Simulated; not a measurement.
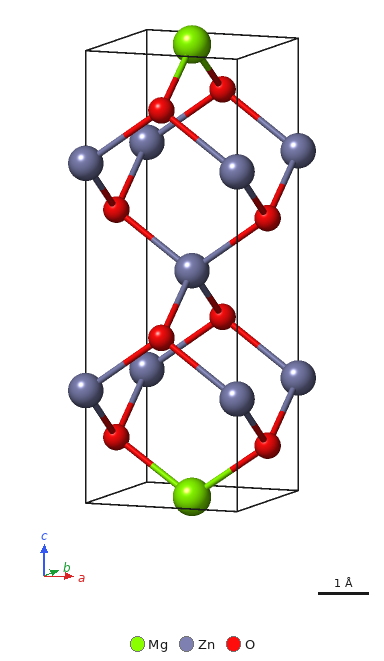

Normal modes of crystalline MgZn$_{3}$O$_{4}$ (a generated structure), space group P-4m2 (No. 115), at the zone centre. A ball-and-stick model of the cell of the calculation, seen slightly off an axis.

Level of theory: DFT PBE, scalar-relativistic, plane waves, PAW. Set-up: plane-wave cutoff 420 eV; k-point mesh 8 × 8 × 4; occupations fixed; no spin polarisation.

Frequencies are those without the non-analytic (LO–TO) term.

**List the optical modes.**

The calculation's cell holds 8 atoms, so there are 21 optical modes, in 14 levels. The optical modes span 7E + 3A₁ + 4B₂. No level is unstable.

```csv
level,symmetry,frequency (cm⁻¹),activity
1,E,102,infrared- and Raman-active
2,E,111,infrared- and Raman-active
3,A₁,172,Raman-active
4,E,172,infrared- and Raman-active
5,B₂,200,infrared- and Raman-active
6,B₂,300,infrared- and Raman-active
7,E,368,infrared- and Raman-active
8,B₂,396,infrared- and Raman-active
9,E,397,infrared- and Raman-active
10,E,429,infrared- and Raman-active
11,A₁,509,Raman-active
12,E,511,infrared- and Raman-active
13,A₁,524,Raman-active
14,B₂,576,infrared- and Raman-active
```

The modes drawn as arrows (one member of each degenerate set), 6 of the levels:

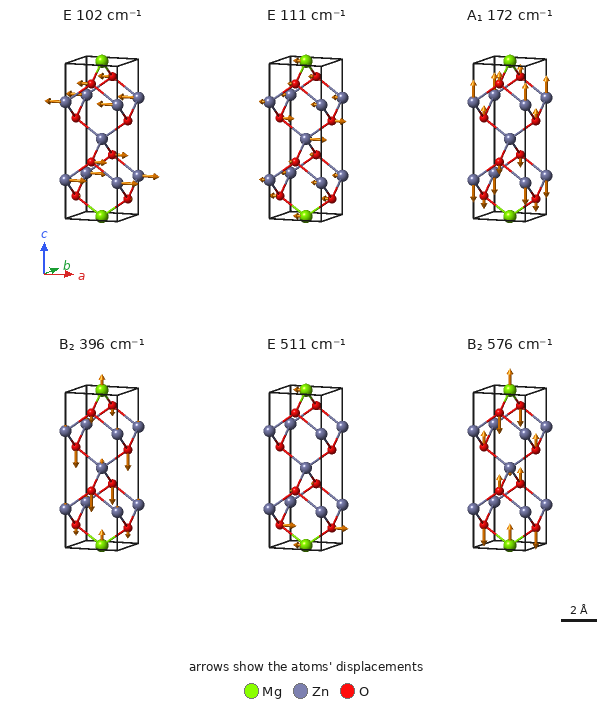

Timing: the PBE phonon run behind this took 25 min of wall time on one thread of Intel Xeon 6975P-C (Granite Rapids), with a peak memory of 2.1 GiB. Launch command: `dft run input.yaml --threads 1 --pin off --max-ram 2560MiB --backend cpu --events-out ev --progress --plain --runs-dir out`. The host was shared with other jobs. The program was a development build.
